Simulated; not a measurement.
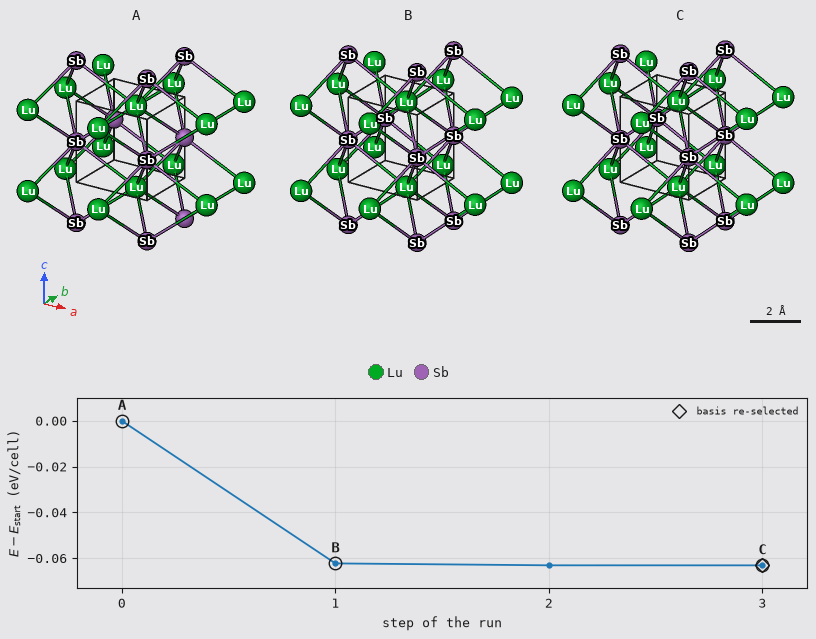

Frames of a relaxation of crystalline LuSb (a generated structure, set up in P-6m2) (coarse preliminary run), marked on the history of the run. Style: ball-and-stick. Shown: the cell of the calculation, slightly off an axis.

All numbers below come from an electronic-structure code, DFT PBE, scalar-relativistic, plane waves, PAW.

Input
```yaml
crystal:
  lattice:
    - [4.4822709139, 0.0, 0.0]
    - [-2.2411354569, 3.8817604781, 0.0]
    - [0.0, 0.0, 3.3934818262]
  atoms:
    - { symbol: Lu, position: [0.6666666667, 0.3333333333, 0.0] }
    - { symbol: Sb, position: [0.0, 0.0, 0.5] }
basis:
  ecutwfc: 420
kpoints:
  mp_grid: { grid: [6, 6, 6] }
hamiltonian:
  xc: pbe
scf:
  occupations: { method: gaussian, width: 0.1 }
  lower_state_search: "off"
output:
  forces: true
  stress: true
  eigenvalues: true
relax:
  adjacent_minimum: "off"
  f_tol: 0.04
  max_steps: 70
  cell: { stress_tol: 0.4 }
```

Launched with:
```bash
dft run input.yaml --threads 1 --pin off --max-ram 2560MiB --backend cpu --events-out ev --progress --plain --runs-dir out
```

> Describe the path.

The energy falls by 63.1 meV per cell of the calculation in 2 accepted moves (3 points after the start). All forces vanish by symmetry, so only the cell relaxes. Pressure: 0.34 GPa at the start and 0.04 GPa at the end. The SCF was repeated once at an unchanged geometry on a basis and grid sized afresh for the cell, which shifted the energy by less than 0.05 meV per cell of the calculation at most. The atoms keep their places relative to the cell (all moves are under 0.005 Å). The volume changes by −0.6 %, with a = b 4.482 → 4.349 Å (−3.0 %), c 3.393 → 3.583 Å (+5.6 %). Near-neighbour distances that change, for instance: Lu1–Lu1 3.393 → 3.583 Å, Lu1–Sb2 3.094 → 3.084 Å. Among the angles between lasting bonds that change: Lu1–Sb2–Lu1 66.5° → 71.0°, Sb2–Lu1–Sb2 66.5° → 71.0°, Sb2–Lu1–Sb2 92.8° → 89.7°. The space group stays P-6m2 (No. 187). The run took 20 s on 1 thread of Arm Neoverse V2 (shared host), peak memory 0.36 GiB. Energy changes below include the shifts from bases selected anew. From step 0 to 1: volume −0.5 %, energy −62.2 meV per cell of the calculation. From step 1 to 3: energy −0.9 meV per cell of the calculation.

| step | E − E(0), meV/atom | pressure, GPa | volume, Å³/atom | note |
| --- | --- | --- | --- | --- |
| 0 | 0.00 | 0.34 | 29.522 |  |
| 1 | -31.12 | 0.06 | 29.367 |  |
| 2 | -31.54 | 0.04 | 29.341 |  |
| 3 | -31.55 | 0.04 | 29.341 | same geometry, new basis |
